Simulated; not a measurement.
# MoTe$_{2}$: a changed input and its effect

System: MoTe$_{2}$ (slab, 6 atoms in the cell).
Method of run 1: DFT PBE+D3(BJ), scalar-relativistic, plane waves, PAW, PAW set soft_1, no spin polarisation.

Text and figures count atoms from 1; the logs count them from 0 in places.

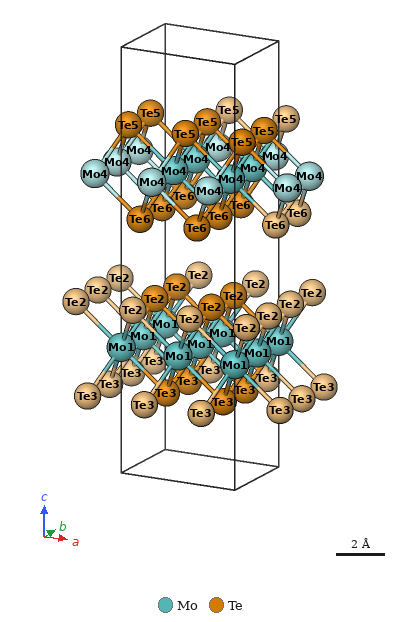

Figure 1. The input geometry (ball-and-stick view of the 2 × 2 repeat of the cell, with the vacuum cut short, seen slightly off an axis; neighbours outside the cell are drawn fainter; atoms are numbered from 1 in the order of the input). An atom can appear more than once, as a periodic image.

## The input, run 1
```yaml
crystal:
  lattice:
    - [3.4444289651, 0.0, 0.0]
    - [-1.7222144826, 2.9829629853, 0.0]
    - [0.0, 0.0, 25.0106133632]
  atoms:
    - { symbol: Mo, position: [0.0, 0.0, 0.2549978782] }
    - { symbol: Te, position: [0.3333333333, 0.6666666667, 0.3300721402] }
    - { symbol: Te, position: [0.6666666667, 0.3333333333, 0.1799236162] }
    - { symbol: Mo, position: [-0.3333333333, 0.6666666667, 0.5542830886] }
    - { symbol: Te, position: [0.0, 1.3333333333, 0.6293573506] }
    - { symbol: Te, position: [0.3333333333, 1.0, 0.4792088266] }
basis:
  ecutwfc: 420
kpoints:
  mp_grid: { grid: [12, 12, 1] }
hamiltonian:
  xc: pbe
  pseudopotentials: { kind: paw, paw: { folder: soft_1 } }
  dispersion: d3bj
scf:
  occupations: { method: gaussian, width: 0.1 }
output:
  forces: true
  eigenvalues: true
efield:
  axis: 3
  dipole_correction: true
  ramp_width: 0.04
```

Launched with:
```bash
dft run input.yaml --threads 1 --pin off --max-ram 3072MiB --backend cpu --events-out ev --progress --plain --runs-dir out
```

Hardware: 1 thread of Intel Xeon (Granite Rapids), 32 GiB of memory available, shared host.

## Output, shortened to warnings, some set-up lines, iterations and results (run 1)
```
Basis set: ecut = 420 eV, 4991 PW (Γ), exchange–correlation on 48×48×360 points (8 copies of the dense FFT grid, shifted against one another)
Symmetry: 1 space group operations
k-points: 74 of 144 (time reversal used)
Initial density: superposition of atomic densities (neutral atoms: chi_scale 0, normalization atom)
[...]
SCF iter   1: F=—  HF=-37836.877302 eV  |F-HF|=—  |Δ(HF+E_count)|=         —  Δρ=3.59e-2  dr2=4.52e0  ethr=3.10e-3  p=0.000 e·Å  D=4.91e-7 V/Å  ΔV_dip=-0.00 eV  …
SCF iter   2: F=—  HF=-37836.524579 eV  |F-HF|=—  |Δ(HF+E_count)|=   3.53e-1  Δρ=3.17e-2  dr2=3.61e0  ethr=3.10e-3  p=-0.001 e·Å  D=-4.75e-4 V/Å  ΔV_dip=0.01 eV  …
SCF iter   3: F=—  HF=-37835.649989 eV  |F-HF|=—  |Δ(HF+E_count)|=   8.75e-1  Δρ=5.55e-3  dr2=1.30e-1  ethr=3.10e-3  p=0.000 e·Å  D=8.88e-5 V/Å  ΔV_dip=-0.00 eV  …
SCF iter   4: F=—  HF=-37835.629158 eV  |F-HF|=—  |Δ(HF+E_count)|=   2.08e-2  Δρ=9.66e-4  dr2=6.44e-3  ethr=1.42e-4  p=-0.000 e·Å  D=-1.72e-5 V/Å  ΔV_dip=0.00 eV  …
SCF iter   5: F=—  HF=-37835.628155 eV  |F-HF|=—  |Δ(HF+E_count)|=   1.00e-3  Δρ=3.50e-4  dr2=7.17e-4  ethr=7.00e-6  p=0.000 e·Å  D=7.87e-6 V/Å  ΔV_dip=-0.00 eV  …
SCF iter   6: F=—  HF=-37835.628148 eV  |F-HF|=—  |Δ(HF+E_count)|=   6.68e-6  Δρ=9.22e-5  dr2=1.97e-5  ethr=7.79e-7  p=0.000 e·Å  D=3.94e-6 V/Å  ΔV_dip=-0.00 eV  …
SCF iter   7: F=—  HF=-37835.628040 eV  |F-HF|=—  |Δ(HF+E_count)|=   1.08e-4  Δρ=2.54e-5  dr2=2.31e-6  ethr=2.15e-8  p=-0.000 e·Å  D=-3.13e-7 V/Å  ΔV_dip=0.00 eV  …
SCF iter   8: F=—  HF=-37835.628040 eV  |F-HF|=—  |Δ(HF+E_count)|=   1.80e-7  Δρ=6.87e-6  dr2=1.97e-7  ethr=2.51e-9  p=0.000 e·Å  D=4.46e-7 V/Å  ΔV_dip=-0.00 eV  …
SCF iter   9: F=-37835.628040 eV  HF=-37835.628040 eV  |F-HF|=1.85e-8  |Δ(HF+E_count)|=   4.11e-8  Δρ=2.36e-6  dr2=1.20e-8  ethr=1.09e-10  p=0.000 e·Å  D=3.23e-7 V/Å  …
SCF 1 converged in 9 iterations: F = -37835.628040 eV  dr2 = 1.20e-8
SCF converged after 9 iterations
Free energy (F): -37835.628040 eV
Harris-Foulkes:  -37835.628040 eV  (|F-HF|=1.85e-8)
Internal energy: -37835.617777 eV  (E = F + TS)
E sigma→0 (E₀):  -37835.622909 eV
Entropy (-TS):   -0.010263 eV (-1.710 meV/atom)
Fermi energy:    5.803183 eV
Dipole field:    D = -0.000005 V/Å  (p = -0.000007 e·Å, saw-weighted, corrected)
Work function:   Φ+ = 4.1992 eV   Φ− = 4.1990 eV
Levels:          The Fermi level and band energies are counted from a zero that moves with the ramp; work functions are not
--- Per-component energies (eV) ---
  E_band       = -1801.599624
  E_kinetic    = 1535.671147
  E_local      = -67802.438333  (includes V_loc(G=0)·N_el)
  E_nonlocal   = 564.661843
  E_hartree    = 33327.221807
  E_xc         = -842.103651
  E_vxc        = -847.033734  (∫ρ·V_xc dr)
  E_paw        = -25111.327814  (= ΣΔE_a)
  E_vpaw       = -1906.917048  (= ΣTr[D̂ρ^β])
  E_aug_tail   = 0.000461  (compensation charges beyond the density's cutoff)
  E_efield     = 0.000000  (sawtooth field / dipole correction)
  E_vefield    = 0.000000  (∫n·V_field dr)
  E_ewald      = 20495.491692
  E_disp       = -2.794929  (pairwise vdW)
  E_smearing   = -0.010263  (= −TS)
  E_closure    = -0.000000  (closes the sum)
  Σ components = -37835.628040   (vs F -37835.628040, Δ=0.00e0)
--- Forces (eV/Å), atoms counted from 1 ---
  atom   1  Mo     0.02398328    -0.01169700    -0.01346236
  atom   2  Te     0.02848935    -0.03077805     0.06204242
  atom   3  Te    -0.00060838     0.00006041     0.03259700
  atom   4  Mo    -0.02398325     0.01169704     0.01346378
  atom   5  Te     0.00060846    -0.00006039    -0.03259469
  atom   6  Te    -0.02848934     0.03077805    -0.06204496
  max |Σ_I F_I| component: 1.20e-6 eV/Å
```

The input of run 2 differs as follows (lines with − go, lines with + come):
```diff
+  symmetry: { detect: false }
-  ecutwfc: 420
+  ecutwfc: "250 eV"
+  hubbard: { sites: [{ species: Mo, l: d, u_eff: 1.0 }], double_counting: fll }
```

What does this change do to the results?

The total energies belong to different models, so their difference says nothing on which is more stable or more accurate. The largest force goes from 0.075 to 0.163 eV/Å. The number of SCF iterations is the same. The plane waves at Γ go from 4991 to 2375. On the same kind of shared host run 2 took about 0.56 times as long.

## Output, shortened to warnings, some set-up lines, iterations and results (run 2)
```
Warning: basis.ecutwfc = 250 eV is below the records' recommended 420 eV, and the density's cutoff is lower with it unless basis.ecutrho_ratio is high enough to keep the records' density cutoff: compare with a run at a higher cutoff
WARN: efield: at this solve's end the planar-averaged density reaches 1.36e-5 e/Å³ inside the ramp window [0.8447, 0.9646] (bound 1e-5 e/Å³); by the running means of the window's planes the mean density over a ramp is at most 1.07e-5 e/Å³, which is held to the bound (the quickstart, § The vacuum guard, A window that rings); the window's nearer edge stands 5.38 Å from this solve's nearest atom …
Basis set: ecut = 250 eV, 2375 PW (Γ), exchange–correlation on 36×36×270 points (8 copies of the dense FFT grid, shifted against one another)
Symmetry: 1 space group operations
k-points: 74 of 144 (time reversal used)
Initial density: superposition of atomic densities (neutral atoms: chi_scale 0, normalization atom)
[...]
SCF iter   1: F=—  HF=-37830.928571 eV  |F-HF|=—  |Δ(HF+E_count)|=         —  Δρ=3.68e-2  dr2=4.74e0  ethr=3.10e-3  p=-0.000 e·Å  D=-3.05e-6 V/Å  ΔV_dip=0.00 eV  …
SCF iter   2: F=—  HF=-37829.723787 eV  |F-HF|=—  |Δ(HF+E_count)|=    1.20e0  Δρ=2.03e-2  dr2=2.04e0  ethr=3.10e-3  p=-0.000 e·Å  D=-3.17e-5 V/Å  ΔV_dip=0.00 eV  …
SCF iter   3: F=—  HF=-37829.566826 eV  |F-HF|=—  |Δ(HF+E_count)|=   1.57e-1  Δρ=6.37e-3  dr2=2.87e-1  ethr=2.21e-3  p=-0.000 e·Å  D=-7.78e-6 V/Å  ΔV_dip=0.00 eV  …
SCF iter   4: F=—  HF=-37829.539834 eV  |F-HF|=—  |Δ(HF+E_count)|=   2.70e-2  Δρ=1.57e-3  dr2=6.18e-3  ethr=3.12e-4  p=-0.000 e·Å  D=-3.69e-6 V/Å  ΔV_dip=0.00 eV  …
SCF iter   5: F=—  HF=-37829.540042 eV  |F-HF|=—  |Δ(HF+E_count)|=   2.08e-4  Δρ=5.43e-4  dr2=5.42e-4  ethr=6.72e-6  p=-0.000 e·Å  D=-3.21e-6 V/Å  ΔV_dip=0.00 eV  …
SCF iter   6: F=—  HF=-37829.540382 eV  |F-HF|=—  |Δ(HF+E_count)|=   3.40e-4  Δρ=1.70e-4  dr2=1.84e-4  ethr=5.90e-7  p=0.000 e·Å  D=6.49e-7 V/Å  ΔV_dip=-0.00 eV  …
SCF iter   7: F=—  HF=-37829.540420 eV  |F-HF|=—  |Δ(HF+E_count)|=   3.80e-5  Δρ=4.75e-5  dr2=2.19e-6  ethr=2.00e-7  p=-0.000 e·Å  D=-8.80e-7 V/Å  ΔV_dip=0.00 eV  …
SCF iter   8: F=—  HF=-37829.540430 eV  |F-HF|=—  |Δ(HF+E_count)|=   9.58e-6  Δρ=1.06e-5  dr2=1.89e-7  ethr=2.39e-9  p=-0.000 e·Å  D=-1.93e-7 V/Å  ΔV_dip=0.00 eV  …
SCF iter   9: F=-37829.540429 eV  HF=-37829.540428 eV  |F-HF|=6.26e-7  |Δ(HF+E_count)|=   1.34e-6  Δρ=3.01e-6  dr2=2.23e-8  ethr=1.09e-10  p=-0.000 e·Å  D=-9.23e-7 V/Å  …
SCF 1 converged in 9 iterations: F = -37829.540429 eV  dr2 = 2.23e-8
SCF converged after 9 iterations
Free energy (F): -37829.540429 eV
Harris-Foulkes:  -37829.540428 eV  (|F-HF|=6.26e-7)
Internal energy: -37829.530506 eV  (E = F + TS)
E sigma→0 (E₀):  -37829.535468 eV
Entropy (-TS):   -0.009923 eV (-1.654 meV/atom)
Fermi energy:    5.781313 eV
Dipole field:    D = 0.000006 V/Å  (p = 0.000009 e·Å, saw-weighted, corrected)
Work function:   Φ+ = 4.2319 eV   Φ− = 4.2324 eV
Levels:          The Fermi level and band energies are counted from a zero that moves with the ramp; work functions are not
Vacuum region:   at the solve's end the planar-averaged density reaches 1.36e-5 e/Å³ inside the ramp window [0.8447, 0.9646] (bound 1e-5 e/Å³); by the running means of the window's planes the mean density over a ramp is at most 1.07e-5 e/Å³, which is held to the bound (the quickstart, § The vacuum …
--- Per-component energies (eV) ---
  E_band       = -1818.164918
  E_kinetic    = 1555.023346
  E_local      = -67795.764757  (includes V_loc(G=0)·N_el)
  E_nonlocal   = 554.333979
  E_hartree    = 33317.504230
  E_xc         = -845.122710
  E_vxc        = -850.744100  (∫ρ·V_xc dr)
  E_hubbard    = 2.452012  (on-site DFT+U / exact-exchange correction)
  E_vhub       = -0.598671  (the Hubbard potential's part of the band-sum identity)
  E_paw        = -25110.661277  (= ΣΔE_a)
  E_vpaw       = -1915.419922  (= ΣTr[D̂ρ^β])
  E_aug_tail   = 0.007907  (compensation charges beyond the density's cutoff)
  E_efield     = 0.000000  (sawtooth field / dipole correction)
  E_vefield    = 0.000000  (∫n·V_field dr)
  E_ewald      = 20495.491692
  E_disp       = -2.794929  (pairwise vdW)
  E_smearing   = -0.009923  (= −TS)
  E_closure    = 0.000000  (closes the sum)
  Σ components = -37829.540429   (vs F -37829.540429, Δ=0.00e0)
--- Forces (eV/Å), atoms counted from 1 ---
  atom   1  Mo     0.02420563    -0.01330032    -0.01364806
  atom   2  Te     0.02958429    -0.03258497     0.15696709
  atom   3  Te    -0.00013109     0.00014424    -0.07016231
  atom   4  Mo    -0.02420570     0.01330041     0.01364035
  atom   5  Te     0.00013102    -0.00014428     0.07015806
  atom   6  Te    -0.02958426     0.03258505    -0.15695826
  max |Σ_I F_I| component: 3.14e-6 eV/Å
Occupation matrices written to [file]
```

## The two runs side by side

```csv
quantity,run 1,run 2
outcome,converged,converged
free energy per atom (eV),−6305.9380,−6304.9234
"energy per atom, smearing taken to zero (eV)",−6305.9372,−6304.9226
gap on the mesh (eV),0.00,0.00
work function (eV),4.20,–
largest force (eV/Å),0.075,0.163
SCF iterations,9,9
irreducible k-points,74,74
plane waves at Γ,4991,2375
wall time (shared host),47 s,26 s
```

For run 2: These settings are looser than, or depart from, a standard set-up, so the numbers are not reference values for this system. Warnings: the cutoff is below the recommended one; the density in the vacuum is higher than it should be, so vacuum levels may be off.
